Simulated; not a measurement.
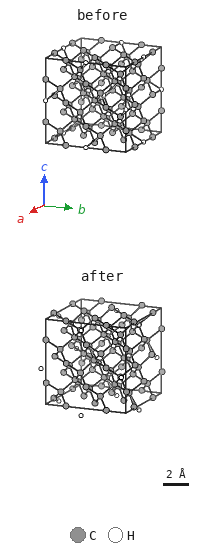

The structure of a defect cell of composition HC16 (cell charge +1) before (top) and after (bottom) a relaxation, at one scale.

A ball-and-stick model of the conventional cell (4 times the calculation's cell) (origin shifted), seen slightly off an axis. Lengths and directions refer to the drawn axes.

It is an interstitial H in diamond C. The run was meant to prepare an end point of a later path (interstitial hop) calculation, from a guessed geometry; whether the relaxed structure still is that end point isn't judged here.

Method: DFT PBE, scalar-relativistic, plane waves, PAW. (plane-wave cutoff 420 eV; k-point mesh 3 × 3 × 3; occupations gaussian; smearing width 0.02 eV; no spin polarisation; atoms relaxed in a fixed cell; force threshold 0.03 eV/Å; at most 60 steps)

Q: Summarise the run.

A: The H atom moves most: 0.84 Å roughly along [2 0 −1]. Largest moves by element: H 0.84 Å, C 0.15 Å. The lattice vectors keep their values. Near-neighbour distances that change, for instance: C–H 1.558 → 2.354 Å, C–H 1.753 → 1.183 Å, C–H 1.571 → 1.938 Å, C–H 1.527 → 1.183 Å. Bond angles that change, for instance: C–C–C 109.5° → 102.4°, C–C–C 109.5° → 115.2°, C–C–C 109.5° → 104.5°. The energy falls by 0.938 eV per cell of the calculation in 13 accepted moves (15 points after the start). The largest force component goes from 1.3 to 0.002 eV/Å. The line search rejected the trial step at point 12 of the run, counted from 0. 1 step only repeated the SCF at the same geometry. The run took 89 s on 1 thread of Arm Neoverse V2 (shared host), peak memory 0.34 GiB.

Limits of the set-up: the periodic images lie only 5.0 Å apart, so the values are limited by the cell's size; the cell is charged, on a uniform background, and energies carry no finite-size correction.
